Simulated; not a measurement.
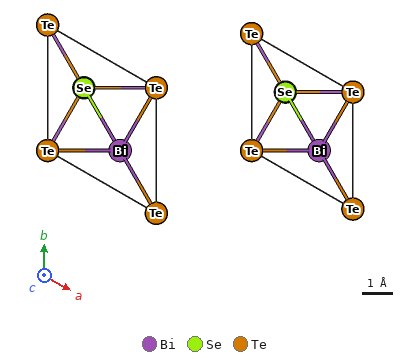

Two geometries of a crystal of Bi$_{2}$TeSe$_{2}$ (built on the tetradymite type), drawn at one scale. One is the start of a relaxation, the other its converged end. Style: ball-and-stick. Shown: the conventional cell (3 times the calculation's cell), along the c axis. Lengths and directions refer to the drawn axes.

Method: DFT, PBE-D3(BJ), plane waves, PAW. (plane-wave cutoff 420 eV; k-point mesh 8 × 8 × 8; occupations fermi dirac; smearing width 0.02 eV; no spin polarisation; cell and atoms relaxed; force threshold 0.005 eV/Å)

Which one is relaxed?

The left one is the relaxed one. The largest moves relative to the cell, 0.18 Å, are those of Bi atoms. By element the largest moves are Bi 0.18 Å, Se 0.06 Å. Te stays in place. The drawn cell changes as follows: a = b 3.943 → 4.232 Å (+7.3 %), c 27.602 → 28.967 Å (+4.9 %); the volume changes by +20.9 %. Some distances before and after: Bi–Te 2.927 → 3.227 Å, Bi–Se 2.762 → 2.878 Å. Bond angles that change, for instance: Se–Bi–Te 175.5° → 171.1°, Bi–Se–Bi 91.1° → 94.7°, Se–Bi–Se 91.1° → 94.7°. The space group stays R-3m (No. 166). The energy falls by 296 meV per atom in 4 accepted moves (5 points after the start). The largest force component goes from 1.7 to 0.0041 eV/Å. Pressure: 17.93 GPa at the start and 0.00 GPa at the end. At 1 point the geometry stayed and the basis and grid were re-selected for the new cell (energy shift of 0.8 meV per atom at most each time). Cost: 69 s on 4 threads of Arm Neoverse N1 (shared host), peak memory 0.75 GiB.
